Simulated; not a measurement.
**What a change does: geometry relaxation on Mo3Si**

System: Mo3Si (Pm-3n, 8 atoms in the cell).
Method of run 1: DFT, r2SCAN, plane waves, PAW, Ueff = 8 eV on Mo d, no spin polarisation.

The structure is a generated one, with these elements put on the sites of a known structure type; it need not be a known phase. Text and figures count atoms from 1; the logs count them from 0 in places.

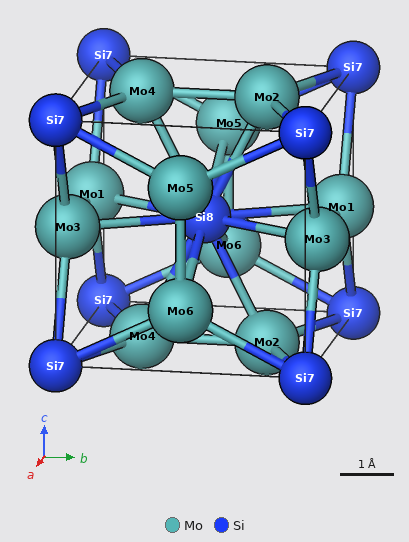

Fig. 1: The starting structure (ball-and-stick view of the cell of the calculation, seen slightly off an axis; atoms are numbered from 1 in the order of the input). Near neighbours in the crystal (not all of them lie inside the picture): Mo has 2 Mo at 2.40 Å and 4 Si at 2.68 Å; Si has 12 Mo at 2.68 Å.

### The input, run 1
```yaml
crystal:
  lattice:
    - [4.800339, 0.0, 0.0]
    - [0.0, 4.800339, 0.0]
    - [0.0, 0.0, 4.800339]
  atoms:
    - { symbol: Mo, position: [0.25, 0.0, 0.5] }
    - { symbol: Mo, position: [0.5, 0.75, 0.0] }
    - { symbol: Mo, position: [0.75, 0.0, 0.5] }
    - { symbol: Mo, position: [0.5, 0.25, 0.0] }
    - { symbol: Mo, position: [0.0, 0.5, 0.75] }
    - { symbol: Mo, position: [0.0, 0.5, 0.25] }
    - { symbol: Si, position: [0.0, 0.0, 0.0] }
    - { symbol: Si, position: [0.5, 0.5, 0.5] }
  symmetry: { tolerance: 0.0003 }
kpoints:
  mp_grid: { grid: [4, 4, 4], shift: [0, 0, 0] }
magnetization:
  spin_polarized: false
scf:
  occupations: { method: fermi_dirac, width: 0.0611 }
  mixing: { algorithm: anderson, beta: 0.05 }
  convergence: { dr2_threshold: 1.0e-06 }
hamiltonian:
  pseudopotentials: { kind: paw }
  xc: r2scan
  hubbard: { sites: [{ species: Mo, l: d, u_eff: 8.0 }], double_counting: fll }
basis:
  ecutwfc: 500
output:
  forces: true
  stress: true
  eigenvalues: true
relax:
  max_steps: 40
  cell: {}
```

Launched with:
```bash
dft run input.yaml --threads 1 --pin off --max-ram 2560MiB --backend cpu --events-out ev --progress --plain --runs-dir out
```

Hardware: 1 thread of Intel Xeon (Sapphire Rapids), 64 GiB of memory available, shared host.

### Output, shortened to warnings, some set-up lines, iterations and results (run 1)
```
Warning: scf.convergence.dr2_threshold = 1e-6 eV is looser than this run's default, which is 1e-7 eV or tighter. The error in the forces grows as the threshold's square root, so leave the key out unless less accurate forces are enough
Warning: relax.cell: scf.convergence.dr2_threshold = 1e-6 eV is looser than the 8e-10 eV advised for a relaxation that steers and ends on the stress (1e-10 eV for each atom of the cell: 8). What an SCF threshold leaves in a stress goes as its square root, and in the free energy as the threshold itself, and one threshold admits the most on a small cell: of the crystals measured, under no hybrid …
Basis set: ecut = 500 eV, 2801 PW (Γ), exchange–correlation on 144×144×144 points (64 copies of the dense FFT grid, shifted against one another)
Symmetry: 48 space group operations
k-points: 10 of 64
Initial density: superposition of atomic densities (chi_scale 0.1, normalization cell, long waves of neutral atoms under a Hubbard term (reshape's long-wave potential 0.00 eV rms, cloud 2.65 Å wide))
[...]
SCF iter   1: F=—  HF=-31028.898055 eV  |F-HF|=—  |Δ(HF+E_count)|=         —  Δρ=9.77e-2  dr2=1.23e1  dr2_τ=4.37e-1  ethr=3.10e-3  ⟨swp⟩=5.8  Hψ=1973  notcnv=0
SCF iter   2: F=—  HF=-31028.467295 eV  |F-HF|=—  |Δ(HF+E_count)|=   4.31e-1  Δρ=9.27e-2  dr2=1.11e1  dr2_τ=1.49e-1  ethr=3.10e-3  ⟨swp⟩=1.3  Hψ=654  notcnv=0  defer=1  …
SCF iter   3: F=—  HF=-31026.852986 eV  |F-HF|=—  |Δ(HF+E_count)|=    1.61e0  Δρ=5.15e-2  dr2=2.84e0  dr2_τ=5.71e-2  ethr=3.10e-3  ⟨swp⟩=3.2  Hψ=1016  notcnv=0  defer=1  …
SCF iter   4: F=—  HF=-31026.601445 eV  |F-HF|=—  |Δ(HF+E_count)|=   2.52e-1  Δρ=2.34e-2  dr2=3.08e-1  dr2_τ=2.94e-2  ethr=3.09e-3  ⟨swp⟩=3.6  Hψ=1207  notcnv=0  defer=13  …
SCF iter   5: F=—  HF=-31026.658095 eV  |F-HF|=—  |Δ(HF+E_count)|=   5.66e-2  Δρ=2.21e-2  dr2=2.70e-1  dr2_τ=1.77e-2  ethr=3.35e-4  ⟨swp⟩=1.0  Hψ=547  notcnv=0  defer=13  …
[... 103 lines ...]
SCF iter   3: F=—  HF=-31027.733284 eV  |F-HF|=—  |Δ(HF+E_count)|=   8.62e-5  Δρ=2.53e-4  dr2=4.36e-6  dr2_τ=2.12e-5  ethr=7.22e-9  ⟨swp⟩=1.0  Hψ=560  notcnv=0  …
SCF iter   4: F=—  HF=-31027.733437 eV  |F-HF|=—  |Δ(HF+E_count)|=   1.53e-4  Δρ=2.88e-5  dr2=1.29e-7  dr2_τ=1.61e-7  ethr=1.09e-9  ⟨swp⟩=3.0  Hψ=2212  notcnv=0  …
SCF iter   5: F=-31027.733438 eV  HF=-31027.733438 eV  |F-HF|=1.74e-7  |Δ(HF+E_count)|=   6.90e-7  Δρ=1.53e-5  dr2=7.56e-8  dr2_τ=3.93e-8  ethr=1.41e-10  ⟨swp⟩=1.8  Hψ=1653  …
SCF 6 converged in 5 iterations: F = -31027.733438 eV  dr2 = 7.56e-8
relax step   6: F+E_penalty+E_count = -31027.73343816 eV  Δ(F+E_penalty+E_count) = -3.652e-3 eV  max|allowed force component| = 2.024e-17 eV/Å  Δτ_max = 0.0000 Å  P = -0.021 …
basis re-selected at this cell: Δ(F+E_penalty+E_count) = -3.652e-3 eV, ΔP = +0.014 GPa vs the last step (what re-selecting the basis moved, of the pressure what is left beyond the Pulay correction that the steps carried, after the strain that the cell walked since its last selection, with what the …
SCF converged after 5 iterations
Stability not checked: this state was not tested for a lower state beside it, because the mixer in use, unlike msr1, does not test its closes by its own steps (another_mixer; see scf.mixing.algorithm and scf.lower_state_search)
Free energy (F): -31027.733438 eV
Harris-Foulkes:  -31027.733438 eV  (|F-HF|=1.74e-7)
Internal energy: -31027.680339 eV  (E = F + TS)
E sigma→0 (E₀):  -31027.706889 eV
Entropy (-TS):   -0.053099 eV (-6.637 meV/atom)
Fermi energy:    19.074992 eV
--- Per-component energies (eV) ---
  E_band       = -456.158306
  E_kinetic    = 2741.370018
  E_local      = -5586.556133  (includes V_loc(G=0)·N_el)
  E_nonlocal   = 906.760633
  E_hartree    = 1957.213123
  E_xc         = -1179.314602
  E_vxc        = -1644.976453  (∫ρ·V_xc dr)
  E_hubbard    = 56.452371  (on-site DFT+U / exact-exchange correction)
  E_vhub       = -16.554654  (the Hubbard potential's part of the band-sum identity)
  E_paw        = -20345.702360  (= ΣΔE_a)
  E_vpaw       = -876.744049  (= ΣTr[D̂ρ^β])
  E_aug_tail   = 0.000005  (compensation charges beyond the density's cutoff)
  E_vtau       = 106.107384  (kinetic-family band-sum trace: ∫τ·v_τ [+ j·A + Jᵃ·Aᵃ] dr)
  E_ewald      = -9576.423306
  E_core_change = -1.480088  (= ΣΔE_core)
  E_smearing   = -0.053099  (= −TS)
  E_closure    = -0.000000  (closes the sum)
  Σ components = -31027.733438   (vs F -31027.733438, Δ=0.00e0)
--- Forces (eV/Å), atoms counted from 1 ---
  atom   1  Mo     0.00000000    -0.00000000    -0.00000000
  atom   2  Mo    -0.00000000     0.00000000    -0.00000000
  atom   3  Mo    -0.00000000     0.00000000     0.00000000
  atom   4  Mo     0.00000000    -0.00000000     0.00000000
  atom   5  Mo     0.00000000     0.00000000    -0.00000000
  atom   6  Mo    -0.00000000    -0.00000000     0.00000000
  atom   7  Si     0.00000000    -0.00000000     0.00000000
  atom   8  Si    -0.00000000     0.00000000    -0.00000000
  max |Σ_I F_I| component: 4.63e-18 eV/Å
--- Stress (GPa, compression-positive) ---
[...]
```

The input of run 2 differs as follows (lines with − go, lines with + come):
```diff
-  mixing: { algorithm: anderson, beta: 0.05 }
-  convergence: { dr2_threshold: 1.0e-06 }
-  hubbard: { sites: [{ species: Mo, l: d, u_eff: 8.0 }], double_counting: fll }
```

Predict how the results change.

The total energies belong to different models, so their difference says nothing on which is more stable or more accurate. The volume per atom goes from 14.84 to 14.62 Å³. The SCF takes 26 iterations over all geometry steps against 101. On the same kind of shared host run 2 took about 0.4 times as long. The two runs start from different initial densities, which also moves the count.

### Output, shortened to warnings, some set-up lines, iterations and results (run 2)
```
Basis set: ecut = 500 eV, 2801 PW (Γ), exchange–correlation on 144×144×144 points (64 copies of the dense FFT grid, shifted against one another)
Symmetry: 48 space group operations
k-points: 10 of 64
Initial density: superposition of atomic densities (neutral atoms: chi_scale 0, normalization atom), corrected by the library's trained network
[...]
SCF iter   1: F=—  HF=-31085.908370 eV  |F-HF|=—  |Δ(HF+E_count)|=         —  Δρ=1.08e-2  dr2=7.67e-2  dr2_τ=1.42e-1  ethr=1.77e-3  ⟨swp⟩=5.9  Hψ=1987  notcnv=0  defer=3
SCF iter   2: F=—  HF=-31085.955340 eV  |F-HF|=—  |Δ(HF+E_count)|=   4.70e-2  Δρ=6.08e-3  dr2=2.26e-2  dr2_τ=7.95e-4  ethr=8.33e-5  ⟨swp⟩=2.0  Hψ=958  notcnv=0  defer=12
SCF iter   3: F=—  HF=-31085.954831 eV  |F-HF|=—  |Δ(HF+E_count)|=   5.10e-4  Δρ=7.85e-4  dr2=4.96e-4  dr2_τ=2.06e-5  ethr=2.45e-5  ⟨swp⟩=2.2  Hψ=961  notcnv=0  defer=12
SCF iter   4: F=—  HF=-31085.954878 eV  |F-HF|=—  |Δ(HF+E_count)|=   4.69e-5  Δρ=1.83e-4  dr2=3.20e-5  dr2_τ=1.27e-6  ethr=5.39e-7  ⟨swp⟩=2.0  Hψ=756  notcnv=0  defer=12
SCF iter   5: F=—  HF=-31085.954880 eV  |F-HF|=—  |Δ(HF+E_count)|=   2.17e-6  Δρ=2.65e-5  dr2=5.76e-7  dr2_τ=5.38e-8  ethr=3.48e-8  ⟨swp⟩=2.0  Hψ=764  notcnv=0  defer=12
[... 26 lines ...]
SCF iter   3: F=—  HF=-31086.270729 eV  |F-HF|=—  |Δ(HF+E_count)|=   5.04e-5  Δρ=7.43e-6  dr2=2.88e-8  dr2_τ=6.57e-9  ethr=1.39e-9  ⟨swp⟩=2.0  Hψ=943  notcnv=0
SCF iter   4: F=—  HF=-31086.270729 eV  |F-HF|=—  |Δ(HF+E_count)|=   1.70e-8  Δρ=1.69e-6  dr2=1.39e-9  dr2_τ=9.51e-10  ethr=3.13e-11  ⟨swp⟩=2.0  Hψ=986  notcnv=0
SCF iter   5: F=-31086.270729 eV  HF=-31086.270729 eV  |F-HF|=2.18e-11  |Δ(HF+E_count)|=  8.95e-10  Δρ=2.85e-7  dr2=6.68e-11  dr2_τ=1.45e-11  ethr=1.00e-12  ⟨swp⟩=2.8  …
SCF 5 converged in 5 iterations: F = -31086.270729 eV  dr2 = 6.68e-11
relax step   5: F+E_penalty+E_count = -31086.27072898 eV  Δ(F+E_penalty+E_count) = -2.795e-3 eV  max|allowed force component| = 3.959e-17 eV/Å  Δτ_max = 0.0000 Å  P = -0.006 …
basis re-selected at this cell: Δ(F+E_penalty+E_count) = -2.795e-3 eV, ΔP = +0.009 GPa vs the last step (what re-selecting the basis moved, of the pressure what is left beyond the Pulay correction that the steps carried, after the strain that the cell walked since its last selection, with what the …
SCF converged after 5 iterations
Free energy (F): -31086.270729 eV
Harris-Foulkes:  -31086.270729 eV  (|F-HF|=2.18e-11)
Internal energy: -31086.216755 eV  (E = F + TS)
E sigma→0 (E₀):  -31086.243742 eV
Entropy (-TS):   -0.053974 eV (-6.747 meV/atom)
Fermi energy:    19.654676 eV
--- Per-component energies (eV) ---
  E_band       = -424.511962
  E_kinetic    = 2739.149190
  E_local      = -5505.420934  (includes V_loc(G=0)·N_el)
  E_nonlocal   = 903.917259
  E_hartree    = 1926.684296
  E_xc         = -1180.350570
  E_vxc        = -1647.179221  (∫ρ·V_xc dr)
  E_paw        = -20344.282519  (= ΣΔE_a)
  E_vpaw       = -874.899535  (= ΣTr[D̂ρ^β])
  E_aug_tail   = -0.000000  (compensation charges beyond the density's cutoff)
  E_vtau       = 106.552479  (kinetic-family band-sum trace: ∫τ·v_τ [+ j·A + Jᵃ·Aᵃ] dr)
  E_ewald      = -9624.433389
  E_core_change = -1.480088  (= ΣΔE_core)
  E_smearing   = -0.053974  (= −TS)
  E_closure    = 0.000000  (closes the sum)
  Σ components = -31086.270729   (vs F -31086.270729, Δ=0.00e0)
--- Forces (eV/Å), atoms counted from 1 ---
  atom   1  Mo     0.00000000     0.00000000     0.00000000
  atom   2  Mo    -0.00000000    -0.00000000    -0.00000000
  atom   3  Mo    -0.00000000    -0.00000000    -0.00000000
  atom   4  Mo     0.00000000     0.00000000     0.00000000
  atom   5  Mo     0.00000000     0.00000000     0.00000000
  atom   6  Mo    -0.00000000    -0.00000000     0.00000000
  atom   7  Si     0.00000000     0.00000000     0.00000000
  atom   8  Si    -0.00000000     0.00000000    -0.00000000
  max |Σ_I F_I| component: 9.40e-18 eV/Å
--- Stress (GPa, compression-positive) ---
       -0.006463       0.000000      -0.000000
        0.000000      -0.006463       0.000000
       -0.000000       0.000000      -0.006463
  P = ⅓ Tr σ = -0.0065 GPa (-0.065 kbar)
--- Relaxed structure (4 steps of the walk, 4 accepted, 1 SCFs on fresh bases) ---
[...]
```

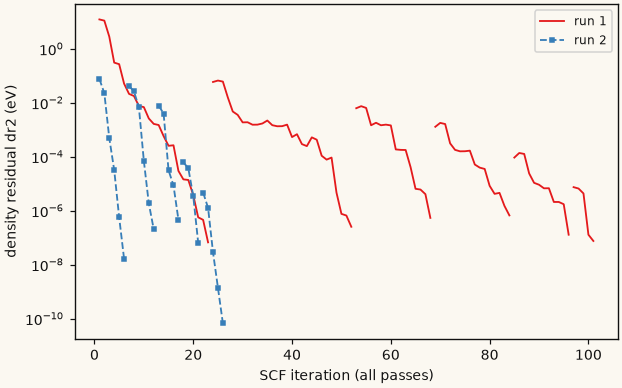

Fig. 2: Convergence of the two runs: density residual dr2 against the SCF iteration. A break in a curve parts two SCF passes. Run 1 takes 101 iterations in all, and run 2 takes 26.

### The two runs side by side

| quantity | run 1 | run 2 |
| --- | --- | --- |
| outcome | converged | converged |
| free energy per atom (eV) | −3878.4667 | −3885.7838 |
| energy per atom, smearing taken to zero (eV) | −3878.4634 | −3885.7805 |
| pressure (GPa) | −0.02 | −0.01 |
| volume per atom (Å³) | 14.84 | 14.62 |
| largest force (eV/Å) | 0.000 | 0.000 |
| SCF iterations | 101 | 26 |
| irreducible k-points | 10 | 10 |
| wall time (shared host) | 75 s | 30 s |

For run 1: Warnings: the SCF threshold is loose for the printed forces; the SCF threshold is looser than advised for the printed stress.
